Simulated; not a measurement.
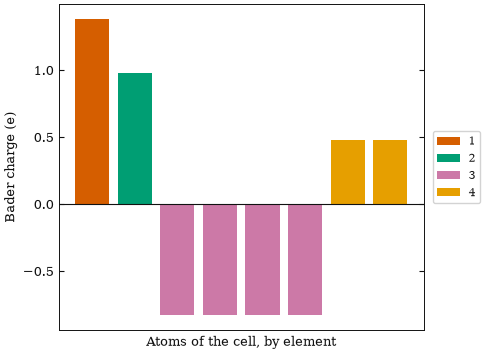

Bader charges of the atoms (positive: electrons lost).

System: ZnCu2GeS4, space group I-42m (No. 121), 8 atoms in the cell, a structure borrowed from another compound; a = 5.38 Å, b = 5.38 Å, c = 6.52 Å, α = 65.64°, β = 65.64°, γ = 90.00°.

Method: DFT with r2SCAN, PAW plane waves, Ueff = 5.97 eV on Cu d, spin-polarised, 5×5×5 k mesh, 500 eV cutoff, Fermi-Dirac smearing of 0.1 eV.

Which number is which element?

Answer. 1 is Ge; 2 is Zn; 3 is S; 4 is Cu. The Bader charges are Ge +1.38 e, Zn +0.98 e, Cu +0.48 e and S −0.83 e.

The structure was built from a prototype or by substitution, so it need not be a known phase. The atoms aren't at rest in this cell (largest force 0.4 eV/Å), so the relaxed material can differ. The run started without moments.

Cost: the run behind this (8 atoms in its input) took 3.3 min of wall time on one thread (processor not recorded). The program was a development build.
